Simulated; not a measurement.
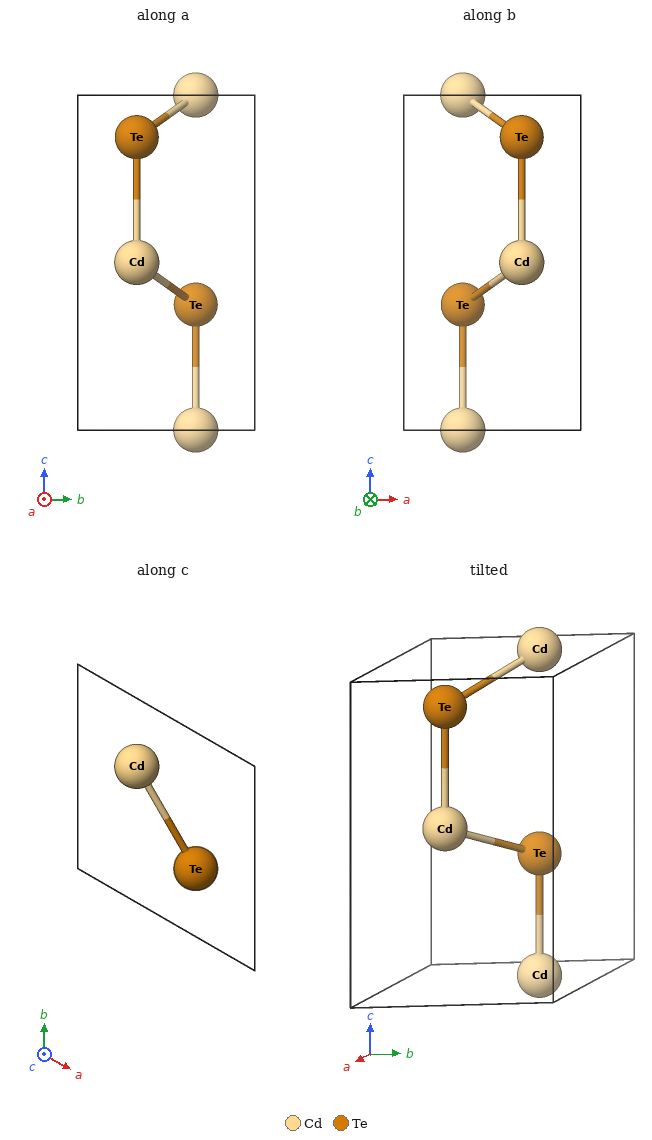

Shown here is a ball-and-stick view of the crystal, taken along the a axis, along the b axis, along the c axis and slightly off an axis. The wireframe shows the conventional unit cell.

Lattice parameters: a = 4.565 Å, b = 4.565 Å, c = 7.482 Å, α = 90.00°, β = 90.00°, γ = 120.00°. Put a along x and b in the xy plane.

Record the structure as a POSCAR file.

```
Cd Te
1.0
     4.565    0.000    0.000
    -2.282    3.953    0.000
     0.000    0.000    7.482
Cd Te
2 2
Direct
  0.3333 0.6667 0.0004
  0.6667 0.3333 0.5004
  0.3333 0.6667 0.3746
  0.6667 0.3333 0.8746
```

Origin of the cell: a structure type filled with these elements by a generator (whether the compound takes this form wasn't checked). The cell was then strained or its atoms displaced on purpose. It was run through an electronic-structure code as a DFT input.

The PBE single point behind this (4 atoms in its input) needed 3.5 s of wall time on 4 threads of Arm Neoverse V2, with a peak memory of 0.42 GiB. The host was shared, so the time is rough. The program was a development build.
